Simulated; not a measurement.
Start from this file.

```yaml
crystal:
  lattice:
    - [4.97519, 0.00000, 0.00000]
    - [0.00000, 4.97519, 0.00000]
    - [0.00000, 0.00000, 4.97519]
  atoms:
    - { symbol: Tb, position: [0.00000, 0.00000, 0.00000] }
    - { symbol: Pb, position: [0.00000, 0.50000, 0.50000] }
    - { symbol: Pb, position: [0.50000, 0.50000, 0.00000] }
    - { symbol: Pb, position: [0.50000, 0.00000, 0.50000] }
```

Question: What does this file describe?

Answer: The material is TbPb3. The symmetry is that of Pm-3m (No. 221), on a primitive cubic lattice. Among the common structure types it is Cu₃Au (L1₂) type. With Z = 1, the cell contains 1 Tb, 3 Pb. Counting contacts within bonding distance, the coordination numbers are Tb 12 and Pb 12.

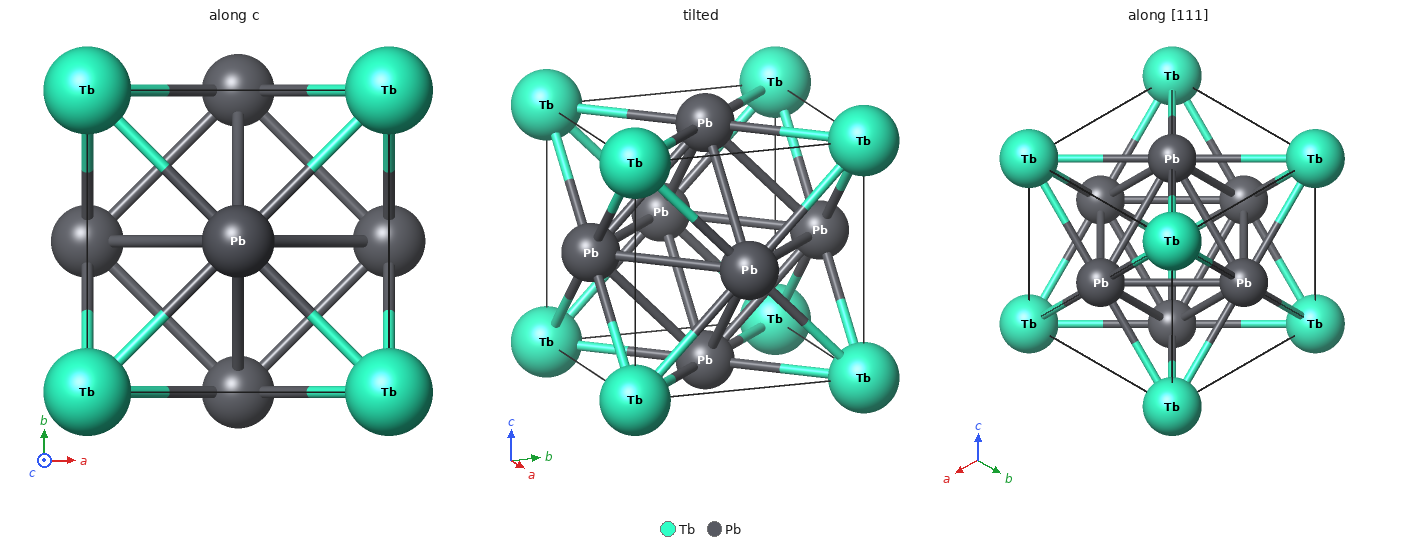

This ball-and-stick model is shown along the c axis, slightly off an axis and along [111]. The conventional unit cell is drawn as a box.

Starting structure: a structure type known for this compound. The cell was then strained or its atoms displaced on purpose. It was set up as input for a calculation with the program.

The PBE single point behind this (4 atoms in its input) was stopped at its time limit after 4.4 min of wall time on 2 threads of Arm Neoverse V2, with a peak memory of 1.3 GiB. The host was shared, so the time is rough. The program was a development build.
